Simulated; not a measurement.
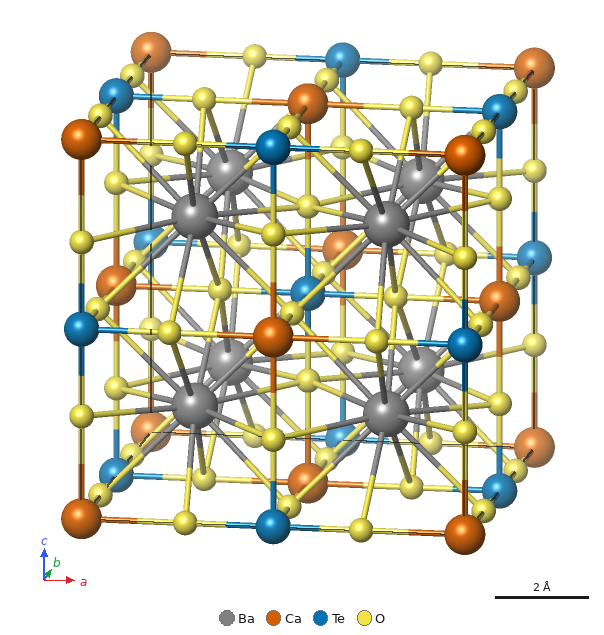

A ball-and-stick picture of a crystal structure, seen slightly off an axis. One conventional unit cell is framed, with atoms on its boundary repeated.

Ba$_{2}$CaTeO$_{6}$, double perovskite (elpasolite, K₂NaAlF₆ type), space group Fm-3m (No. 225), a = 8.409 Å, b = 8.409 Å, c = 8.409 Å, α = 90.00°, β = 90.00°, γ = 90.00°. Its origin is a structure type filled with these elements by a generator (whether the compound takes this form wasn't checked). Earlier steps of the study may have refined or changed the cell and positions. An electronic-structure calculation with the program was run on it.

This one geometry was computed with an electronic-structure code (DFT, plane waves, PAW) at six levels of theory: PBE with spin-orbit coupling, PBE, r2SCANh, LDA, HSE06 and PBE0. It was relaxed beforehand with r2SCAN.

Which level gives the highest pressure at this volume, and what does that say about its equilibrium volume?

Answer. Highest: PBE with spin-orbit coupling (3.9 GPa) and PBE (3.9 GPa), which points to the largest equilibrium volume. Lowest, with the smallest volume: LDA (-5.0 GPa). Levels within 0.5 GPa of each other can't be told apart.

How does the band gap change with the level of theory?

Answer. LDA: a gap of 3.31 eV, direct; PBE: a gap of 3.50 eV, direct; PBE with spin-orbit coupling: a gap of 3.50 eV, direct; r2SCANh: a gap of 5.07 eV, direct; HSE06: a gap of 5.22 eV, direct; PBE0: a gap of 5.97 eV, direct.

Collect the results in a table.

Answer.
| level | cutoff (eV) | k-mesh of the run's cell | gap (eV) | pressure (GPa) |
| --- | --- | --- | --- | --- |
| PBE with spin-orbit coupling | 420 | 6×6×6 | 3.50 | 3.9 |
| PBE | 420 | 6×6×6 | 3.50 | 3.9 |
| r2SCANh | 500 | 4×4×4 | 5.07 | -1.3 |
| LDA | 420 | 6×6×6 | 3.31 | -5.0 |
| HSE06 | 420 | 4×4×4 | 5.22 | -0.9 |
| PBE0 | 420 | 4×4×4 | 5.97 | -1.0 |

Gaps are taken on the k-mesh, the band path or extra points of each run.

Cost: 6 timed runs behind this (inputs of 10 atoms) needed 2.5 s to 1.9 min of wall time each (median 54 s), on 4 threads of Arm Neoverse V2. Of these: LDA single point, 2.5 s; PBE band structure, 4.7 s; HSE06 single point, 84 s; PBE0 single point, 87 s; r2SCANh single point, 1.9 min. Launch command: `dft run input.yaml --threads 4 --pin off --max-ram 7372MiB --backend cpu --events-out ev --progress --plain --runs-dir out`. Each time covers all that its run computed. The hosts were shared with other jobs. The program was a development build.
